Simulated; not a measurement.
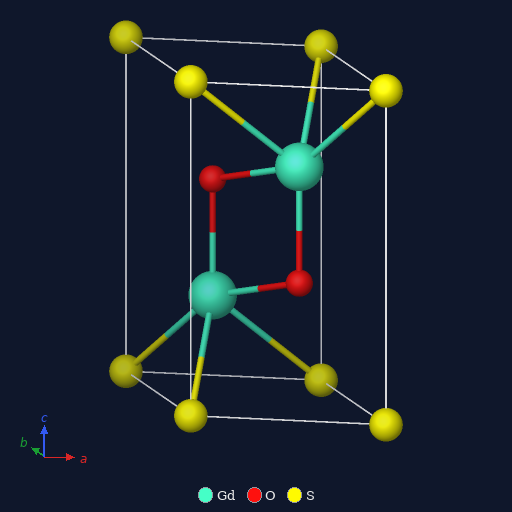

System: Gd₂SO₂, space group P-3m1 (No. 164) (cell built by us, not taken from a database). The picture shows the cell.

Structure:
```xyz
5
Lattice="3.8784 0.0000 0.0000 -1.9392 3.3588 0.0000 0.0000 0.0000 6.7089" Properties=species:S:1:pos:R:3 pbc="T T T"
Gd    0.0000    2.2392    1.8866
Gd    1.9392    1.1196    4.8223
O     0.0000    2.2392    4.2229
O     1.9392    1.1196    2.4860
S     0.0000    0.0000    0.0000
```

One of the inputs:
```
crystal:
  lattice:
    - [3.8784088049, 0.0, 0.0]
    - [-1.9392044024, 3.3588005513, 0.0]
    - [0.0, 0.0, 6.7088700539]
  atoms:
    - { symbol: Gd, position: [0.3333333333, 0.6666666667, 0.2812090933], spin: 7.0 }
    - { symbol: Gd, position: [0.6666666667, 0.3333333333, 0.7187909067], spin: -7.0 }
    - { symbol: O, position: [0.3333333333, 0.6666666667, 0.6294513057] }
    - { symbol: O, position: [0.6666666667, 0.3333333333, 0.3705486943] }
    - { symbol: S, position: [0.0, 0.0, 0.0] }
basis:
  ecutwfc: 420
  ecutrho_ratio: 4
kpoints:
  mp_grid: { grid: [6, 6, 4] }
hamiltonian:
  xc: pbe
  hubbard: { sites: [{ species: Gd, l: f, u_eff: 6.0 }] }
scf:
  occupations: { method: gaussian, width: 0.05 }
  lower_state_search: "off"
output:
  forces: true
  stress: true
  eigenvalues: true
  populations: true
  hubbard: { sites: [{ species: Gd, l: f }] }
  write_density: true
  write_potential: true
  elf: true
  volumetric_format: npy
magnetization:
  spin_polarized: true
checkpoint:
  read: start.run
  write: ck
  compress: false
  write_wavefunctions: false
  write_every: 100000
```

Command:
```bash
dft run input.yaml --threads 4 --pin off --max-ram 8192MiB --backend cpu --events-out ev --progress --plain --runs-dir out
```

Method: plane-wave density functional theory, PAW datasets, Gaussian smearing 0.05 eV: magnetic starts at the geometry given; energies counted from the first row's state on a like mesh; signs (u up, d down) over the magnetic atoms in order. Level: PBE+U, collinear spin. Hubbard U_eff: Gd 6 eV.

PAW set soft_2; wave cutoff 420 eV; k mesh of first row 6×6×4.

Key: 1 = ferromagnetic (signs uu); 2 = no spin polarisation; 3 = antiferromagnetic in the cell (signs ud); 4 = small parallel starting moments (signs uu).

Predict the energy relative to the first start of each magnetic start.

Among these starts the lowest is no. 3, at −1 meV/atom; the next, no. 1, is 1 meV/atom higher. In rising order: no. 3 (−1), no. 1 (0), no. 4 (0), no. 2 (4008), in meV/atom. The largest moment, in μB, is 6.864 for no. 1, 0.000 for no. 2, 6.866 for no. 3 and 6.864 for no. 4. The pressure, in GPa, is 0.00 for no. 1, 0.92 for no. 2, −0.03 for no. 3 and 0.00 for no. 4. The gap on the k mesh, in eV, is 2.704 for no. 1, 0.000 for no. 2, 2.983 for no. 3 and 2.704 for no. 4.

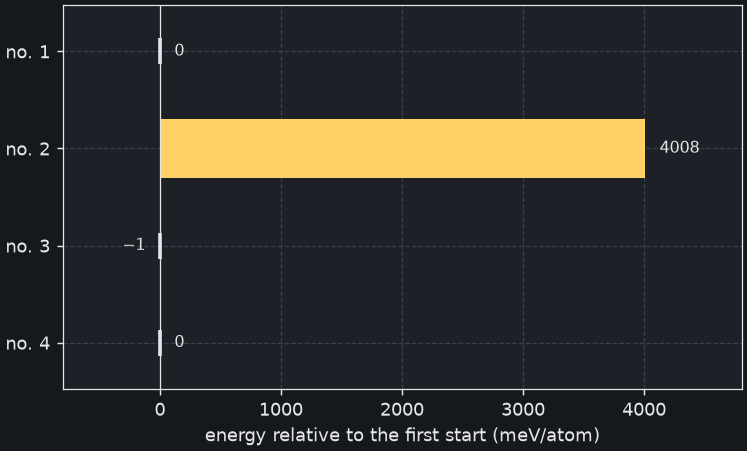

Wall-clock times with 5 atoms in the input, where recorded: PBE+U single point (3 runs), 2.9 to 6.4 s each; PBE+U fixed-volume relaxation, 13 s. They ran on 4 threads of Arm Neoverse V2. This isn't a like-for-like benchmark. The hosts were shared with other jobs. The program was a development build.
